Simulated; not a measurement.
System: Fe, space group Fd-3m (No. 227).

The given structure:
```
Fe
1.0
     0.00000    2.45834    2.45834
     2.45834    0.00000    2.45834
     2.45834    2.45834    0.00000
Fe
2
Direct
  0.12500 0.12500 0.12500
  0.87500 0.87500 0.87500
```

Method: plane-wave DFT, scalar-relativistic PAW made under PBE with cores redone for the functional, no dispersion; the given relaxed cell is scaled uniformly, energy at zero smearing counts from the unscaled cell, pressure at the given Fermi-Dirac smearing is positive in compression. Level: RPBE, no spin polarisation.

- wave cutoff: 420 eV
- smearing width: 0.1 eV
- k mesh: 12×12×12

V(given) is 14.86 Å³/atom.

What does the calculation give for the energy change per atom and pressure against V/V(given)? The V/V(given) takes the values 0.88, 0.92, 0.96, 1.00, 1.04, 1.08, 1.12.

A third-order Birch–Murnaghan fit gives V0 = 14.83 Å³/atom, B0 = 144 GPa and B′ = 4.5. The energy change per atom is 117 meV at V/V(given) 0.88 and 80 meV at 1.12; the lowest computed point is at V/V(given) 1.00 (0 meV). The pressure falls from 24.29 GPa at V/V(given) 0.88 to −12.46 GPa at 1.12, and changes sign near 1.00.

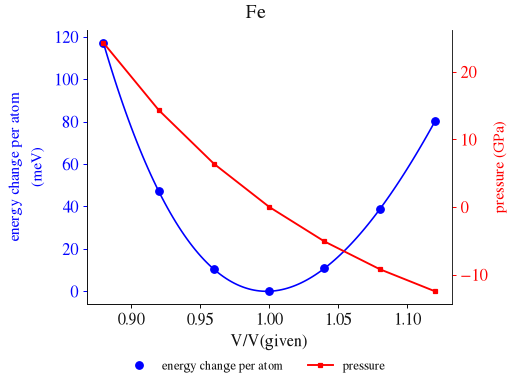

Caveats: held non-magnetic: a magnetic state may lie lower.

Time and hardware: 7 timed runs behind this (RPBE equation of state; inputs of 2 atoms) took 1.3 to 1.8 s of wall time each (median 1.4 s), on 2 threads (processor not recorded). The program was a development build.
